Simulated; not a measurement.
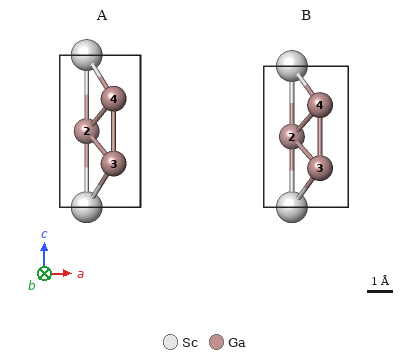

Two geometries of crystalline ScGa$_{3}$ (a generated structure, set up in P-6m2), drawn at one scale. One is the start of a relaxation, the other its converged end. Style: ball-and-stick. Shown: the cell of the calculation, along the b axis.

All numbers below come from an electronic-structure code, DFT PBE, scalar-relativistic, plane waves, PAW. Settings: plane-wave cutoff 420 eV; k-point mesh 12 × 12 × 8; occupations gaussian; smearing width 0.1 eV; no spin polarisation; cell and atoms relaxed; force threshold 0.01 eV/Å; at most 80 steps.

**Which of the two is the end point?**

Structure A is the relaxed one. Over 7 accepted moves (10 points after the start) the energy falls by 39.6 meV per cell of the calculation. The largest force component goes from 0.026 to 0.00042 eV/Å. The pressure goes from 0.10 to 0.01 GPa. The line search rejected the trial steps at points 2, 7 of the run, counted from 0. The SCF was repeated once at an unchanged geometry on a basis and grid sized afresh for the cell, which shifted the energy by 0.2 meV per cell of the calculation at most. The largest moves relative to the cell, 0.065 Å, are those of Ga atoms. Sc stays in place. The drawn cell changes as follows: a = b 4.063 → 3.883 Å (−4.4 %), c 5.874 → 6.332 Å (+7.8 %); the volume changes by −1.6 %. Near-neighbour distances that change, for instance: Ga–Sc 2.937 → 3.166 Å, Ga–Ga 2.622 → 2.696 Å, Ga–Ga 2.687 → 2.616 Å, Ga–Sc 2.854 → 2.886 Å. The space group stays P-6m2 (No. 187).

Run time: the PBE cell relaxation behind this (4 atoms in its input) needed 6.2 min of wall time on one thread of AMD EPYC 7R43 (Zen 3), with a peak memory of 0.52 GiB. Command: `dft run input.yaml --threads 1 --pin off --max-ram 2560MiB --backend cpu --events-out ev --progress --plain --runs-dir out`. The host was shared with other jobs. The program was a development build.
